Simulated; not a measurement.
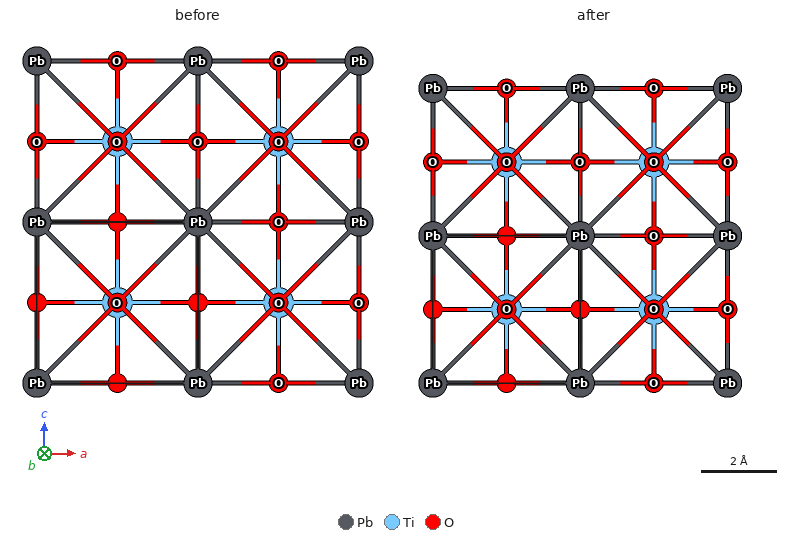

The structure of a crystal of TiPbO₃ (built on the cubic perovskite type) before (left) and after (right) a relaxation, at one scale.

A ball-and-stick model of the cell of the calculation, repeated 2 × 1 × 2 with one cell outlined, seen along the b axis.

Computed with DFT, PBE, plane waves, PAW. Set-up: plane-wave cutoff 420 eV; k-point mesh 6 × 6 × 6; occupations fermi dirac; smearing width 0.02 eV; no spin polarisation; cell and atoms relaxed; force threshold 0.005 eV/Å.

Summarise the run.

Over 5 accepted moves (7 points after the start) the energy falls by 386 meV per atom. All forces vanish by symmetry, so only the cell relaxes. The pressure goes from −25.27 to −0.01 GPa. The SCF was repeated twice at an unchanged geometry on a basis and grid sized afresh for the cell, which shifted the energy by 3.5 meV per atom at most. No atom moves by more than 0.005 Å relative to the cell. The drawn cell changes as follows: a = b = c 4.336 → 3.967 Å (−8.5 %); the volume changes by −23.5 %. Near-neighbour distances that change, for instance: O–Pb 3.066 → 2.805 Å, O–Ti 2.168 → 1.983 Å. The space group stays Pm-3m (No. 221).

Time and hardware: the PBE relaxation behind this (5 atoms in its input) took 5.8 s of wall time on 4 threads of Arm Neoverse V1, with a peak memory of 0.42 GiB. Launch command: `dft run input.yaml --threads 4 --pin off --max-ram 7372MiB --backend cpu --events-out ev --progress --plain --runs-dir out`. The host was shared with other jobs. The program was a development build.
